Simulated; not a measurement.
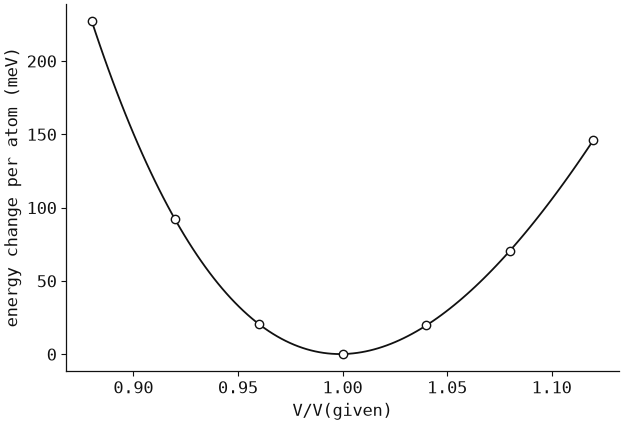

The picture above shows the energy change per atom against V/V(given).

How it was computed, with an electronic-structure code: plane-wave DFT, scalar-relativistic PAW made under PBE with cores redone for the functional, no dispersion; the given relaxed cell is scaled uniformly, energy at zero smearing counts from the unscaled cell, pressure at the given Fermi-Dirac smearing is positive in compression. Level: PBE, spin-polarised.

Q: For which of these solids was it computed?
A. La, Fm-3m (No. 225), 37.3 Å³/atom
B. Ir, Fd-3m (No. 227), 21.6 Å³/atom
C. V, Pm-3m (No. 221), 14.6 Å³/atom

A: B, Ir: energy change per atom from 0 meV to 228 meV, V0 21.56 Å³/atom, B0 185 GPa. The others give: V, energy change per atom from 0 meV to 111 meV, V0 14.63 Å³/atom, B0 133 GPa; La, energy change per atom from 0.00 meV to 46.57 meV, V0 36.65 Å³/atom, B0 26 GPa.

For Ir, limits of the calculation: search for a lower magnetic state is off.

For La, limits of the calculation: search for a lower magnetic state is off.

For V, limits of the calculation: search for a lower magnetic state is off.

Cost: 21 timed runs behind this (PBE equation of state) took 2.2 to 4.8 s of wall time each (median 3.4 s), on 2 threads of Arm Neoverse V1 or Arm Neoverse V2. Launch command: `dft run input.yaml --threads 2 --pin off --max-ram 6144MiB --backend cpu --events-out ev --progress --plain --runs-dir out`. The hosts were shared, and the program was a development build.
